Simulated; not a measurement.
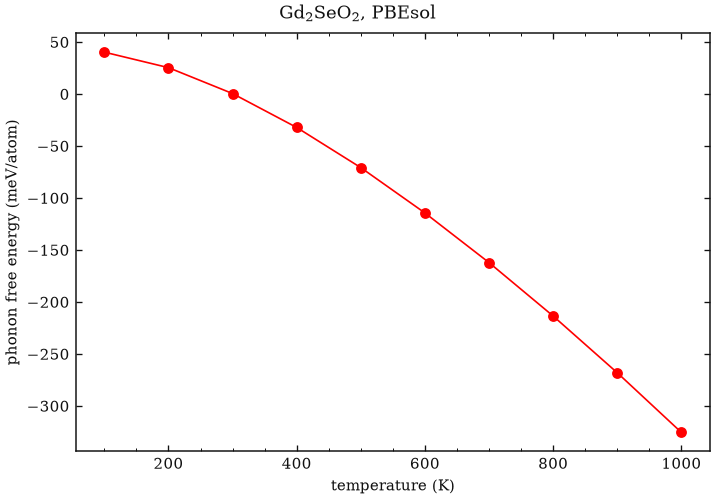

The picture above shows the phonon free energy against temperature for Gd₂SeO₂, space group P-3m1 (No. 164) (cell built by us, not taken from a database).

Starting cell:
```
Gd O Se
1.0
     3.85164    0.00000    0.00000
    -1.92582    3.33562    0.00000
     0.00000    0.00000    6.81405
Gd O Se
2 2 1
Direct
  0.33333 0.66667 0.28935
  0.66667 0.33333 0.71065
  0.33333 0.66667 0.62573
  0.66667 0.33333 0.37427
  0.00000 0.00000 0.00000
```

Method: plane-wave density functional theory, PAW datasets, Gaussian smearing 0.05 eV: harmonic lattice thermodynamics at fixed volume from displacements in the supercell given; kB is Boltzmann's constant. Level: PBEsol, collinear spin. The state reached is ferromagnetic.

PAW set soft_2; wave cutoff 420 eV; k mesh of unit cell 8×8×4; supercell (2, 2, 1).

From this curve and the settings, what does the calculation give for the phonon entropy and phonon heat capacity at the same points?

The phonon entropy rises from 1.033 kB/atom at temperature 100 K to 6.814 kB/atom at 1000 K. The phonon heat capacity rises from 1.496 kB/atom at temperature 100 K to 2.963 kB/atom at 1000 K.

```
temperature (K)  phonon entropy (kB/atom)  phonon heat capacity (kB/atom)
            100                     1.033                           1.496
            200                     2.366                           2.319
            300                     3.377                           2.642
            400                     4.159                           2.785
            500                     4.789                           2.858
            600                     5.315                           2.900
            700                     5.764                           2.925
            800                     6.155                           2.942
            900                     6.503                           2.954
           1000                     6.814                           2.963
```

The PBEsol phonon run behind this needed 6.8 min of wall time on 4 threads of Arm Neoverse V2, with a peak memory of 3.3 GiB. Command: `dft run input.yaml --threads 4 --pin off --max-ram 8192MiB --backend cpu --events-out ev --progress --plain --runs-dir out`. The host was shared, so the time is rough. The program was a development build.
